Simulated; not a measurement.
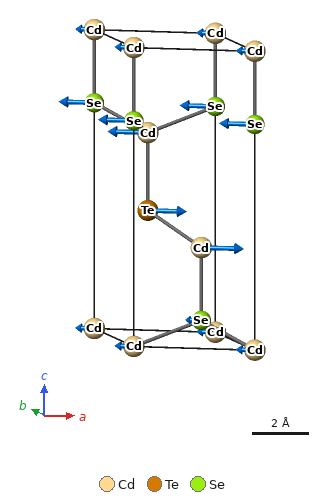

Normal modes of a crystal of Cd₃TeSe₂ (a generated structure), space group P3m1 (No. 156), at the zone centre. The optical levels lie at 28 (×2), 33 (×2), 92, 97, 141, 142 (×2), 146 (×2), 149 (×2), 163, 178 cm⁻¹. One mode is drawn. Displacements are drawn as blue arrows; their common scale and sign are arbitrary. A ball-and-stick model of the cell of the calculation, seen slightly off an axis.

Level of theory: DFT PBE, scalar-relativistic, plane waves, PAW. (plane-wave cutoff 420 eV; k-point mesh 12 × 12 × 4; occupations gaussian; smearing width 0.01 eV; no spin polarisation)

Frequencies are those without the non-analytic (LO–TO) term.

### Which of these frequencies is the drawn mode's?

The level at 28 cm⁻¹. This is the E mode (doubly degenerate; one member of the set is drawn), the lowest optical level, infrared- and Raman-active by symmetry. The Cd (1c) and Te sublattices move against the Cd (1b) and Se (1a) and Cd (1a) and Se (1c) sublattices, along a; it mainly bends the Cd–Se, Cd–Te bonds; the kinetic energy is shared as Cd 58 %, Te 27 %, Se 15 %.

Timing: a run of the PBE phonon calculation behind this took 31 min on 4 threads of Arm Neoverse V2, with a peak memory of 4.4 GiB. Launch command: `dft run input.yaml --threads 4 --pin off --max-ram 8192MiB --backend cpu --events-out ev --progress --plain --runs-dir out`. The host was shared with other jobs. The program was a development build.
